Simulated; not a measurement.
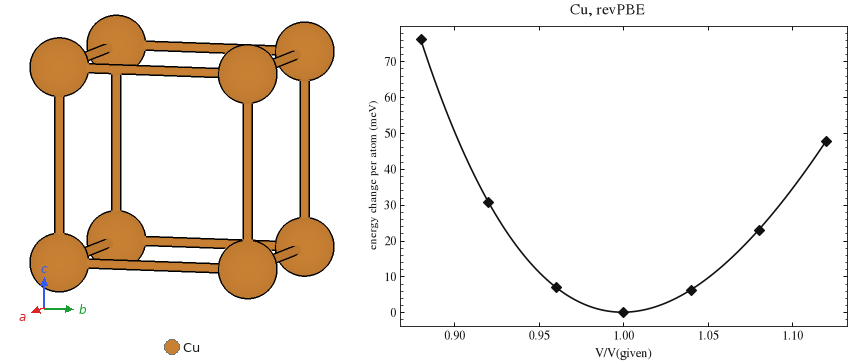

Plotted: energy change per atom against V/V(given) for Cu, space group Pm-3m (No. 221). The conventional cell is drawn beside the plot.

Starting cell:
```yaml
crystal:
  lattice:
    - [2.42999, 0.00000, 0.00000]
    - [0.00000, 2.42999, 0.00000]
    - [0.00000, 0.00000, 2.42999]
  atoms:
    - { symbol: Cu, position: [0.00000, 0.00000, 0.00000] }
```

Calculation: plane-wave DFT, scalar-relativistic PAW made under PBE with cores redone for the functional, no dispersion; the given relaxed cell is scaled uniformly, energy at zero smearing counts from the unscaled cell, pressure at the given Fermi-Dirac smearing is positive in compression. Level: revPBE, no spin polarisation.

- wave cutoff: 420 eV
- smearing width: 0.1 eV
- k mesh: 14×14×14

V(given) is 14.35 Å³/atom.

This calculation gives: equilibrium volume 14.34 Å³/atom and bulk modulus 92.3 GPa.

Now the level changes from revPBE to RPBE, each curve being scaled from that level's own relaxed cell. How do these quantities change?

The equilibrium volume rises from 14.34 to 14.50 Å³/atom (+1.1 %) and the bulk modulus falls from 92.3 to 88.6 GPa (−4.0 %).

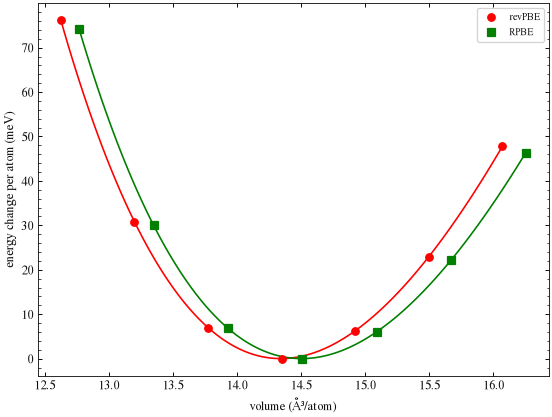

The two results together.

V0 and the bulk modulus come from third-order Birch–Murnaghan fits.

Wall times: revPBE equation of state (7 runs), 0.82 to 1.4 s each on 2 threads (processor not recorded); RPBE equation of state (7 runs), 0.93 to 1.4 s each on 2 threads of Intel Xeon Platinum 8259CL (Skylake/Cascade Lake). Each time covers all that its run computed. Some hosts were shared, and the program was a development build.
